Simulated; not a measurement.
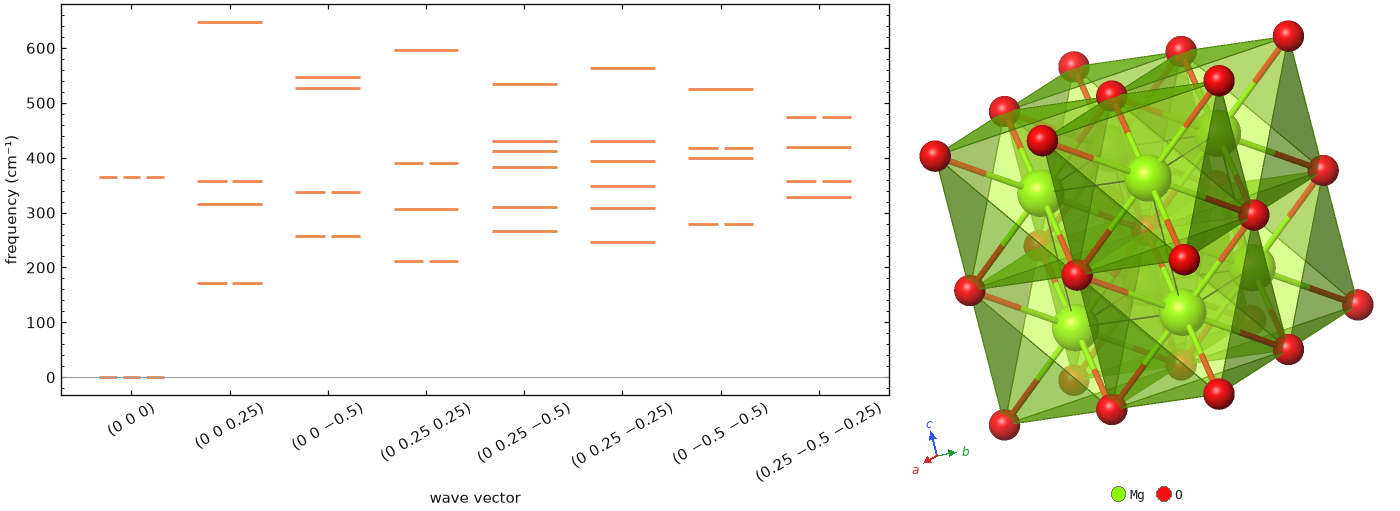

How it was computed, with an electronic-structure code: harmonic phonon frequencies at the irreducible points of a q mesh with atoms at rest in the given cell, q in fractions of the reciprocal cell vectors, no long-range term at q = 0, imaginary frequencies are negative, the first points where there are many; plane waves with PAW datasets. Level: PBE, no spin polarisation.

- wave cutoff: 420 eV
- k mesh: 12×12×12
- occupations: fixed
- pressure: 0 GPa
- phonon method: linear response
- q mesh: 4×4×4

The given structure:
```yaml
crystal:
  lattice:
    - [0.00000, 2.12691, 2.12691]
    - [2.12691, 0.00000, 2.12691]
    - [2.12691, 2.12691, 0.00000]
  atoms:
    - { symbol: Mg, position: [0.00000, 0.00000, 0.00000] }
    - { symbol: O, position: [0.50000, 0.50000, 0.50000] }
```

**Figure.** Phonon frequencies at several wave vectors (in fractions of the reciprocal vectors of the given cell) for MgO, space group Fm-3m (No. 225) (cell built by us, not taken from a database). Imaginary frequencies are drawn as negative. The cell is drawn beside the plot.

No frequency is imaginary, so the structure is stable to these displacements at the wave vectors computed. The highest mode among the wave vectors computed lies at 647.2 cm⁻¹, at (0 0 0.25) (at the zone centre itself the field of polar modes is left out).

Run time: the PBE phonon run behind this needed 5.5 min of wall time on one thread of Arm Neoverse V1, with a peak memory of 1.2 GiB. The command was `dft run input.yaml --threads 1 --pin off --max-ram 2560MiB --backend cpu --events-out ev --progress --plain --runs-dir out`. The host was shared with other jobs. The program was a development build.
